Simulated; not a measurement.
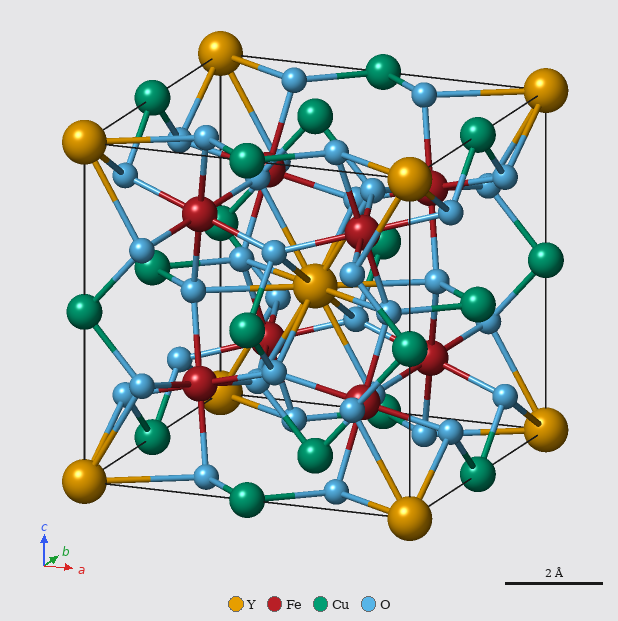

Drawn in the ball-and-stick manner and seen slightly off an axis. The lines enclose the conventional unit cell; boundary atoms appear with their images.

Connected in the drawing: Cu–O up to 2.46 Å, Fe–O up to 2.44 Å, O–Y up to 3.21 Å (cut-off distances).

The composition is YFe4Cu3O12.

**Give the coordination environment of O.**

Each O has two Fe, one Y and one Cu (about 1.9 Å to Fe, 2.5 Å to Y, 1.9 Å to Cu).

**What kind of network do the bonds form?**

The bonds build a three-dimensional framework.

Origin of the cell: a measured structure from the Crystallography Open Database. Earlier steps of the study may have refined or changed the cell and positions. It was run through an electronic-structure code as a DFT input.

Timing: the run behind this (20 atoms in its input) took 2.2 min of wall time on 4 threads of Arm Neoverse V1. The host was shared with other jobs. The program was a development build.
